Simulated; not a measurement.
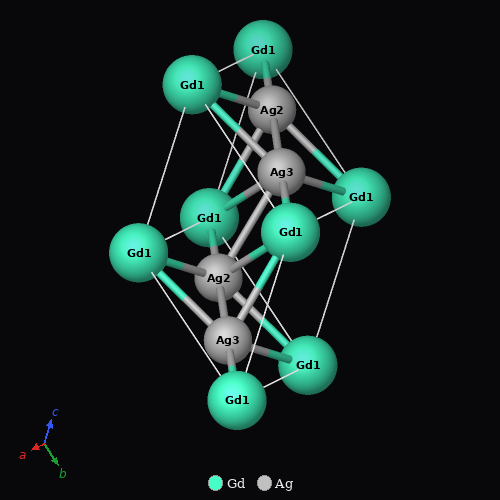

The system is GdAg₂ (I4/mmm, No. 139; 3 atoms in the cell); the picture shows the reference structure. The energy is mapped over a free internal coordinate and the cell. Coordinates scanned: (1) shift of Ag2 along [0 0 1] of the conventional cell, Cartesian (0 0 1), its symmetry partners moved as symmetry demands (measured in the relaxed cell); (2) volume per atom at fixed shape. Nothing is relaxed (all other coordinates fixed). The scan uses a 5 × 5 grid. Points are written as (first, second). Energies are in meV/atom, from the lowest grid point. Open f shells are treated without U or spin-orbit coupling. Theory: DFT PBE, scalar-relativistic, plane waves, PAW. Settings: cutoff 420 eV, k-mesh 14×14×14, gaussian smearing 0.15 eV, spin-polarised.

Its coordinates:

```yaml
crystal:
  lattice:
    - [-1.88869, 1.88869, 4.70206]
    - [1.88869, -1.88869, 4.70206]
    - [1.88869, 1.88869, -4.70206]
  atoms:
    - { symbol: Gd, position: [0.00000, 0.00000, 0.00000] }
    - { symbol: Ag, position: [0.32836, 0.32836, 0.00000] }
    - { symbol: Ag, position: [0.67164, 0.67164, 0.00000] }
```

Range: shift of Ag2 along [0 0 1] of the conventional cell, Cartesian (0 0 1), its symmetry partners moved as symmetry demands (measured in the relaxed cell) from −0.250 to 0.250 Å; volume per atom at fixed shape from 20.57 to 24.15 Å³.

### Predict the map.

The lowest grid point is at (0.000 Å, 22.36 Å³). No other kind of well shows on this grid. The highest grid point, (0.250 Å, 20.57 Å³), lies 196 meV/atom above the lowest. Round the minimum the two coordinates are weakly coupled (coupling −0.06 in units of the two stiffnesses).

| second ↓, first → | −0.250 | −0.125 | 0.000 | 0.125 | 0.250 |
| --- | --- | --- | --- | --- | --- |
| 24.15 | 104 | 46 | 26 | 41 | 101 |
| 23.26 | 94 | 28 | 7 | 27 | 100 |
| 22.36 | 97 | 24 | 0 | 25 | 113 |
| 21.47 | 118 | 35 | 9 | 39 | 143 |
| 20.57 | 161 | 66 | 37 | 74 | 196 |

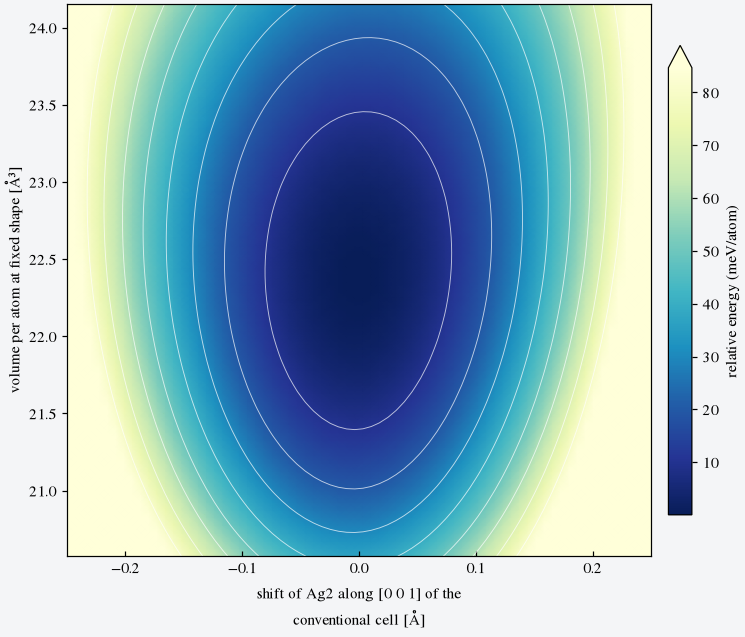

The picture shows a smooth colour map with a few white contour lines, one colour for all values above the top of the scale. Between grid points the surface is interpolated.

Each point was launched as `dft run input.yaml --threads 4 --pin off --max-ram 10240MiB --backend cpu --events-out ev --progress --plain --runs-dir out`. Time for the 25 points that were run: 13 min on 4 threads of Arm Neoverse V1, on a shared host.
